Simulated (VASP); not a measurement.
**BAs: density, localisation and related maps**

```cif
data_structure
_symmetry_space_group_name_H-M 'P 1'
_symmetry_Int_Tables_number 1
_cell_length_a 3.1632
_cell_length_b 3.2003
_cell_length_c 3.2039
_cell_angle_alpha 119.259
_cell_angle_beta 91.861
_cell_angle_gamma 117.496
_cell_volume 23.66
loop_
_atom_site_label
_atom_site_type_symbol
_atom_site_fract_x
_atom_site_fract_y
_atom_site_fract_z
_atom_site_occupancy
B1 B 0.01560 0.99930 0.00660 1
As1 As 0.48700 0.00320 0.50820 1
```

Space group P1; started from the rocksalt prototype, which need not be the ambient phase; changed on purpose from its base cell (strained and displaced); computed pressure about 3 GPa in this cell.

Level of theory: DFT, PBEsol, plane waves, PAW (VASP).

The density is the valence pseudo-density of a PAW calculation; it isn't the true density close to the nuclei.

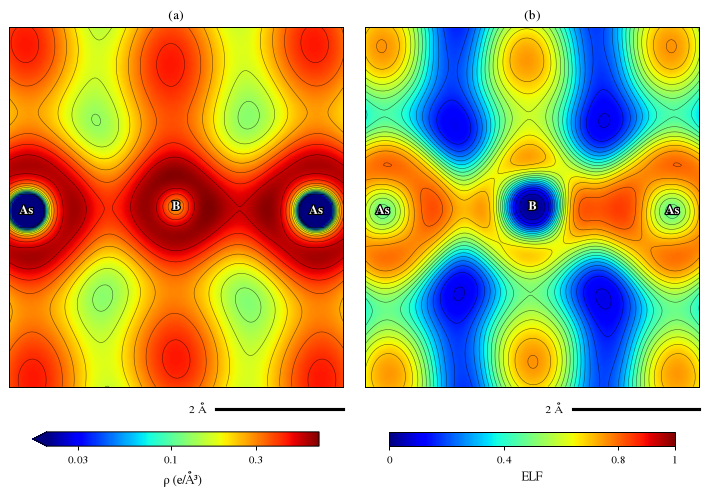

Figure 1. (a) valence electron density; (b) electron localisation function on the (111) plane of the conventional cell.

Question: Read the bonding off the picture.

Answer: The section cuts through B and As sites. B–As (2.22 Å): ρ at the midpoint is about 0.55 e/Å³; the ELF peaks at about 0.85 between the atoms. B–As (2.36 Å): the density is about 0.43 e/Å³ at the midpoint; the ELF peaks at about 0.85 between the atoms. Between the atoms the lowest density in this plane is 0.12 e/Å³.

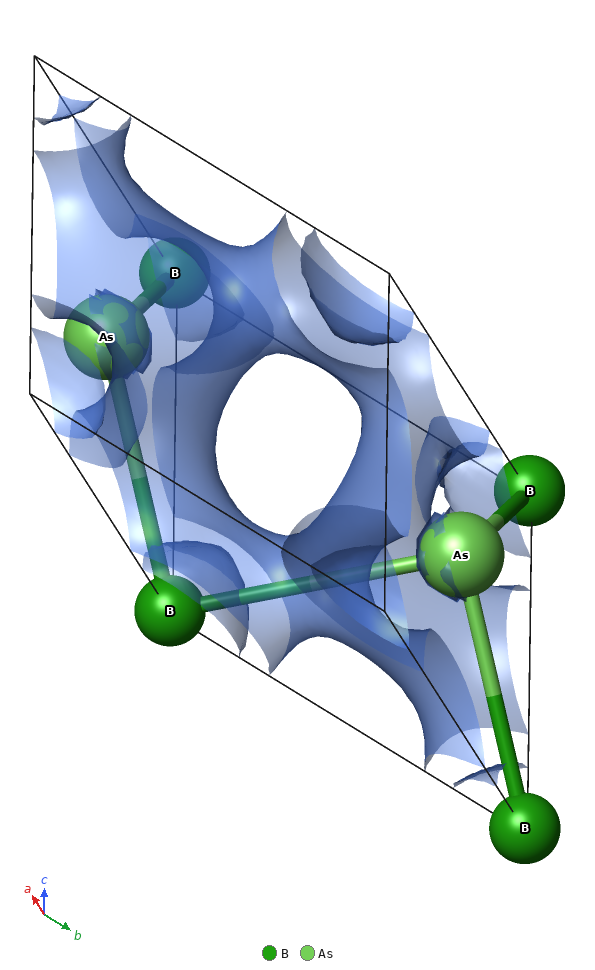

Figure 2. Isosurface of the ELF at 0.6 (blue), seen at an oblique angle. Only the valence region is drawn (cores and ρ < 0.01 e/Å³ removed). Sticks mark near contacts.

Question: Identify the bonds, lone pairs and shells in this picture.

Answer: At this value the surface marks out one network that runs through the whole crystal, counted in one cell of 2 atoms. Regions shared between cells count once.


B–As (2.15 Å): the ELF peaks at about 0.85 between the atoms.

Cost: the PBEsol single point behind this (2 atoms in its input) took 47 s of wall time on one MPI rank of Intel Xeon Platinum 8488C. Command: `mpirun -np 1 vasp_std`. The host was shared, so the time is rough.
